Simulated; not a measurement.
```
CELL_PARAMETERS angstrom
2.96060 0.00000 0.00000
-1.48030 2.56396 0.00000
0.00000 0.00000 10.43890
ATOMIC_POSITIONS crystal
Co 0.00000 0.00000 0.87500
Co 0.00000 0.00000 0.12500
O 0.33333 0.66667 0.00000
O 0.66667 0.33333 0.25000
Co 0.00000 0.00000 0.37500
Co 0.00000 0.00000 0.62500
O 0.33333 0.66667 0.50000
O 0.66667 0.33333 0.75000
```

Space group P6₃/mmc; started from the nickel arsenide prototype, which need not be the ambient phase; the SCF solution may not be the lowest one; Hubbard U of 3.32 eV on Co d only; the program warned that a lower state may break the symmetry and another magnetic order may lie lower; spin-polarised.

Level of theory: DFT r2SCAN+U, scalar-relativistic, plane waves, PAW.

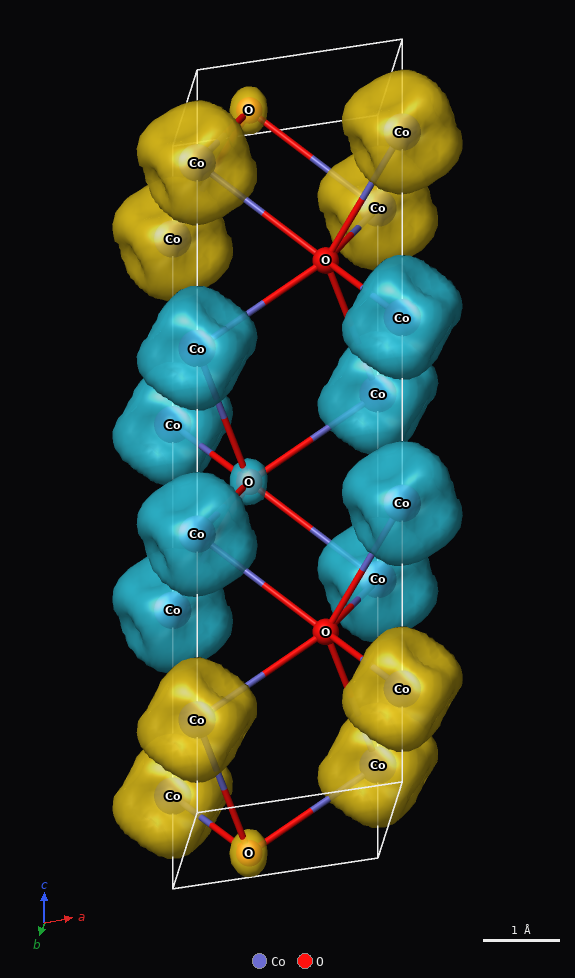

CoO. Isosurfaces of the spin density at +0.3 (yellow) and −0.3 e/Å³ (cyan), seen at an oblique angle. Sticks mark near contacts.

Core electrons are frozen (PAW), and the valence fields are smoothed inside the atomic spheres.

### Where is the spin, and how is it ordered?

The spin density sits on Co: +2.6 μB (×2) and −2.6 μB (×2) in one cell of 8 atoms, with smaller moments on other sites: O (±0.20 μB): antiferromagnetic in this solution, which needn't be the ground state, with some nearest magnetic neighbours parallel and some opposed. The cell of the calculation (8 atoms) carries 0.0 μB of net spin moment.

The r2SCAN+U single point behind this (8 atoms in its input) took 3.9 min of wall time on one thread of AMD EPYC 7R43 (Zen 3), with a peak memory of 1.6 GiB. The command was `dft run input.yaml --threads 1 --pin off --max-ram 2560MiB --backend cpu --events-out ev --progress --plain --runs-dir out`. The host was shared, so the time is rough. The program was a development build.
